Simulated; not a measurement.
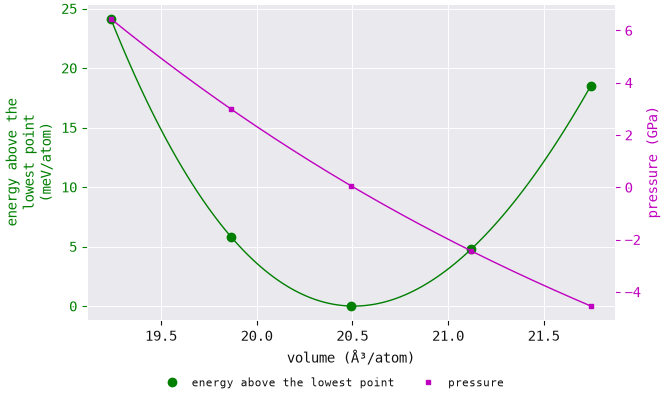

Plotted: energy above the lowest point and pressure against volume for GaP, space group F-43m (No. 216) (one of a set of cubic test structures, which need not be the stable phase).

Method: equation of state of a cubic crystal from periodic Kohn-Sham density functional theory without spin, third-order Birch-Murnaghan fit to the free energies; pressure corrected for the finite basis (development build). Level: HSE06.

- structure type: zinc blende
- atoms in cell: 2
- space group number: 216
- lattice centring: face-centred primitive
- k mesh: 4×4×4
- occupation method: Fermi–Dirac
- occupation width: 0.05 eV
- wave cutoff: 700 eV
- datasets: hard PAW
- density tolerance: 1e-10 eV
- bands: 17
- density cutoff ratio: 4
- search for lower states: default
- exchange singularity: regularized

### Give the fitted equation-of-state parameters.

A third-order Birch–Murnaghan fit gives V0 = 20.51 Å³/atom, B0 = 87.9 GPa and B′ = 4.3.

### Read off the course of the pressure.

It falls from 6.4 GPa at volume 19.24 Å³/atom to −4.5 GPa at 21.75 Å³/atom, and changes sign near 20.51 Å³/atom.

Limits of the calculation: modest k-mesh, values are not fully converged in k; pseudopotentials made with PBE, not this functional.
